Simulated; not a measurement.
# LaFeO3: what the fields show

```yaml
crystal:
  lattice:
    - [3.82355, 0.00000, 0.00000]
    - [0.00000, 3.82355, 0.00000]
    - [0.00000, 0.00000, 3.82355]
  atoms:
    - { symbol: La, position: [0.00000, 0.00000, 0.00000] }
    - { symbol: Fe, position: [0.50000, 0.50000, 0.50000] }
    - { symbol: O, position: [0.50000, 0.50000, 0.00000] }
    - { symbol: O, position: [0.00000, 0.50000, 0.50000] }
    - { symbol: O, position: [0.50000, 0.00000, 0.50000] }
```

Space group Pm-3m; a structure generated by program, which may or may not match a known phase; changed on purpose from its base cell (volume × 0.97); computed pressure about 5 GPa in this cell; spin-polarised.

Theory: DFT PBE, scalar-relativistic, plane waves, PAW.

The density is the valence pseudo-density of a PAW calculation; it isn't the true density close to the nuclei.

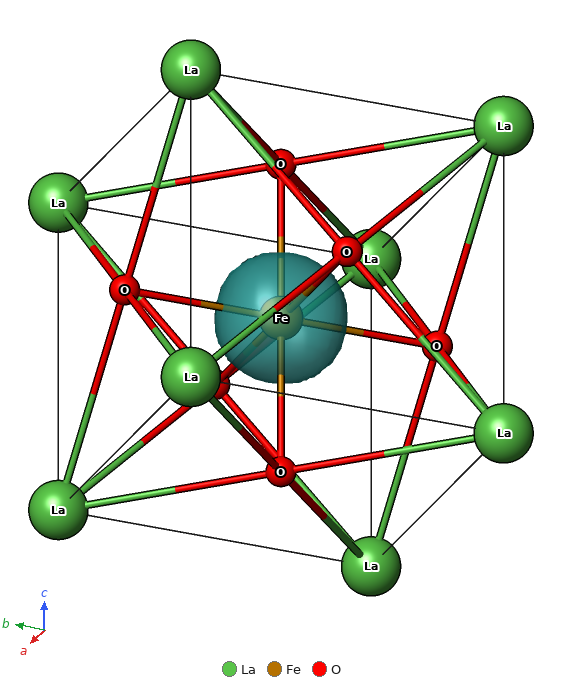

Figure 1. Isosurfaces of the spin density at +0.3 (teal) and −0.3 e/Å³ (pink), seen at an oblique angle. Sticks mark near contacts.

Where is the spin, and how is it ordered?

The largest spin moments sit on Fe: +2.3 μB in one cell of 5 atoms, with smaller moments on other sites: O (up to +0.07 μB): parallel main moments, as the calculation's own cell holds one site of this kind. The cell of the calculation (5 atoms) carries 2.8 μB of net spin moment. Only one sign reaches the isovalue.

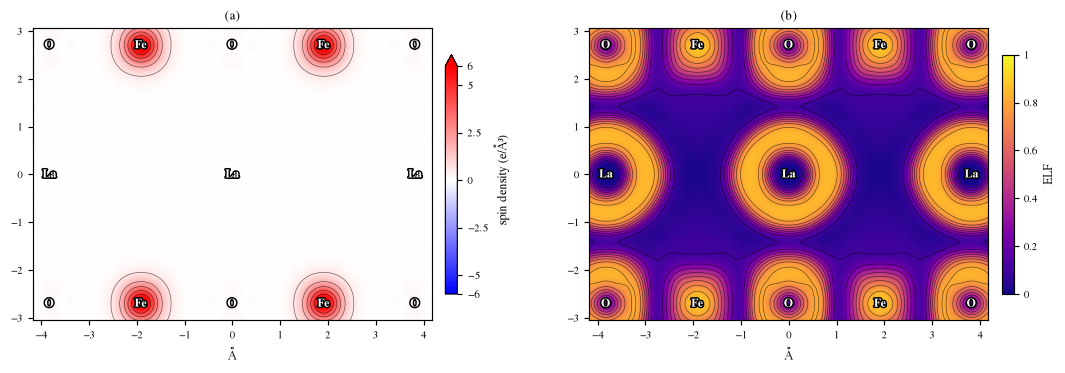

Figure 2. (a) spin density; (b) ELF on the (011̄) plane of the conventional cell.

Interpret the plot.

- Atoms in the plane: La, Fe and O.
- Fe–O (1.91 Å): the ELF peaks at about 0.80 in the valence shell of O, 0.6 Å from its nucleus, and is about 0.20 at the midpoint: no shared electron pair shows on this line.
- La–O (2.70 Å): the ELF is about 0.15 at the midpoint: no localised pair shows between them.
- The features right at La and Fe lie inside the PAW spheres, where the map follows smoothed inner orbitals and isn't to be read closely.

Does the calculation make it a metal, or give it a gap?

It has no gap at the Fermi level in this calculation; for some compounds with open d or f shells that is a failure of the functional, or of the magnetic order tried, and not a property.

Time and hardware: the PBE single point behind this (5 atoms in its input) needed 19 s (wall time) on one thread of Arm Neoverse V2, with a peak memory of 0.43 GiB. Command: `dft run input.yaml --threads 1 --pin off --max-ram 2560MiB --backend cpu --events-out ev --progress --plain --runs-dir out`. The host was shared with other jobs. The program was a development build.
